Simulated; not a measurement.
System: Sr (space group Pm-3m).

Calculation: plane-wave DFT, scalar-relativistic PAW made under PBE with cores redone for the functional, no dispersion; the given relaxed cell is scaled uniformly, energy at zero smearing counts from the unscaled cell, pressure at the given Fermi-Dirac smearing is positive in compression. All runs: no spin polarisation.

```csv
setting,value
wave cutoff,420 eV
smearing width,0.1 eV
```

Settings that differ: revPBE: k mesh 13×13×13; RPBE: k mesh 9×9×9; V(given) differs: revPBE 61.44 Å³/atom, RPBE 62.45 Å³/atom.

Describe the result: the pressure against V/V(given), with one curve for each functional. The cases: revPBE; RPBE.

The fitted equilibrium volumes, smallest first, are revPBE 60.51, RPBE 61.62 Å³/atom. The fitted bulk moduli, smallest first, are RPBE 6.08, revPBE 6.52 GPa. For revPBE, the pressure falls from 0.96 GPa at V/V(given) 0.88 to −0.62 GPa at 1.12, and changes sign near 1.00. For RPBE, the pressure falls from 0.94 GPa at V/V(given) 0.88 to −0.58 GPa at 1.12, and changes sign near 1.00.

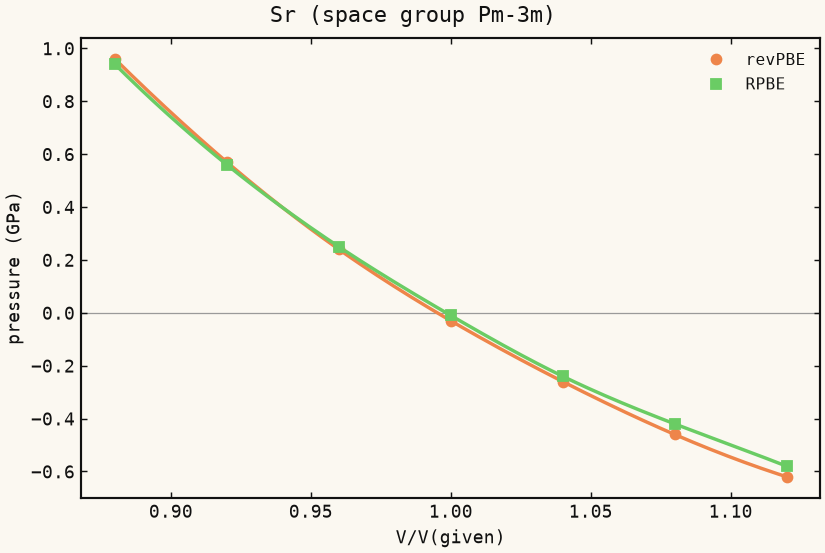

Wall times: RPBE equation of state (7 runs), 0.54 to 0.78 s each; revPBE equation of state (7 runs), 1.4 to 2.9 s each. They ran on 2 threads (processor not recorded). This isn't a like-for-like benchmark. The program was a development build.
